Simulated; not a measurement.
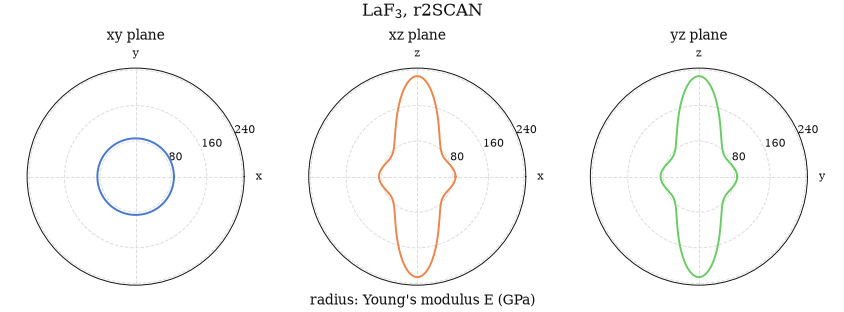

The figure shows the Young's modulus as a function of direction in the xy, xz and yz planes for LaF₃, space group P6_3/mmc (No. 194) (cell built by us, not taken from a database).

Cell as given: a = 4.159 Å, b = 4.159 Å, c = 7.341 Å, α = 90.00°, β = 90.00°, γ = 120.00°; 8 atoms.

Calculation: plane-wave density functional theory, PAW datasets, Gaussian smearing 0.05 eV: elastic constants from the stress of strained cells with relaxed atoms, Voigt order in the Cartesian frame of the cell vectors, engineering shear strains. Level: r2SCAN, no spin polarisation.

```csv
setting,value
PAW set,soft_2
wave cutoff,500 eV
k mesh,6×6×4
symmetry use,detected
```

This calculation gives: bulk modulus 121.7 GPa, shear modulus 35.0 GPa, least Young's modulus over all directions 73.4 GPa and largest 226.0 GPa.

Now the level changes from r2SCAN to PBE, and the cell is that level's own (14.09 against 13.75 Å³/atom). The second calculation uses wave cutoff 420.0 eV and k mesh 8×8×4. How do these quantities change?

The bulk modulus falls from 121.7 to 107.2 GPa (−12 %), the shear modulus falls from 35.0 to 20.4 GPa (−42 %), the least Young's modulus over all directions falls from 73.4 to 27.3 GPa (−63 %) and the largest falls from 226.0 to 201.9 GPa (−11 %).

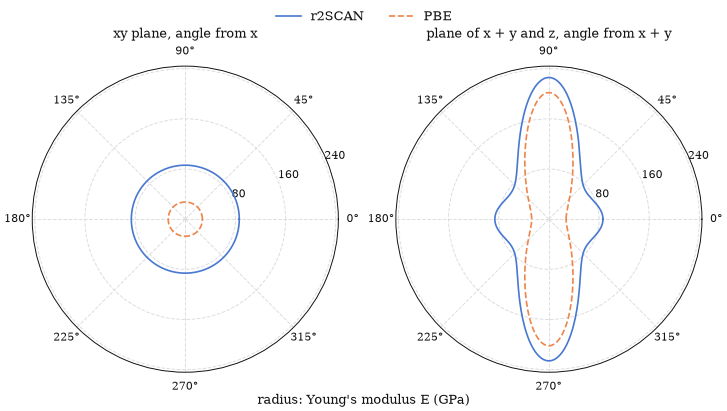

The two results together.

Wall-clock times with 8 atoms in the input: PBE elastic-constant run, 35 s on 4 threads of AMD EPYC 9B45 (Zen 5); r2SCAN elastic-constant run, 1.9 min on 4 threads of Intel Xeon 6975P-C (Granite Rapids). Launch command: `dft run input.yaml --threads 4 --pin off --max-ram 8192MiB --backend cpu --events-out ev --progress --plain --runs-dir out`. This isn't a like-for-like benchmark. The hosts were shared, so the times are rough. The program was a development build.
